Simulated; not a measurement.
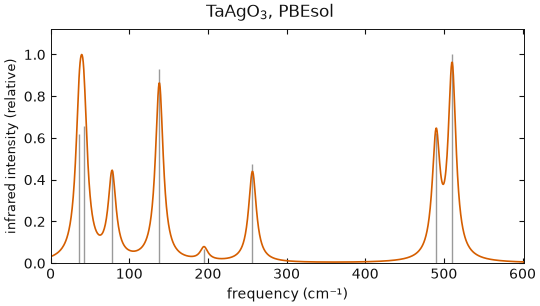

The plot gives the computed infrared spectrum of the zone-centre phonons for TaAgO₃, space group R-3c (No. 167) (cell built by us, not taken from a database). Lines are broadened by Lorentzians of 12 cm⁻¹ full width; the spectrum is scaled to its strongest line. These are zero-field (TO) frequencies; inactive modes don't show.

Structure:
```
Ag Ta O
1.0
     2.73844    1.58104    4.60105
    -2.73844    1.58104    4.60105
     0.00000   -3.16208    4.60105
Ag Ta O
2 2 6
Cartesian
  0.0000 0.0000 10.2753
  0.0000 0.0000 3.3737
  0.0000 0.0000 6.8248
  0.0000 3.1621 9.1253
  1.1834 -1.1125 7.9743
  0.3717 1.5811 7.9743
  -0.3717 -1.5810 5.6738
  -1.5551 -0.4687 7.9743
  1.5550 0.4686 5.6738
  -1.1833 1.1124 5.6738
```

How it was computed, with an electronic-structure code: perturbation theory at the zone centre of a relaxed insulator, optical modes (intensities summed over a level), dielectric tensors and Born charges, a negative frequency is imaginary, spin-unpolarised plane waves. Level: PBEsol.

- periodic directions: 3
- potentials: PAW
- wave cutoff: 420 eV
- k mesh: 6×6×6

**Which are the strongest infrared lines?**

The strongest infrared line is at 510.5 cm⁻¹, followed by 138.2 (93 % of it), 41.9 (66 % of it) and 490.1 (62 % of it).

The PBEsol phonon run behind this took 7 min on 4 threads of Intel Xeon Platinum 8259CL (Skylake/Cascade Lake), with a peak memory of 3.2 GiB. Command: `dft run input.yaml --threads 4 --pin off --max-ram 7372MiB --backend cpu --events-out ev --progress --plain --runs-dir out`. The host was shared with other jobs. The program was a development build.
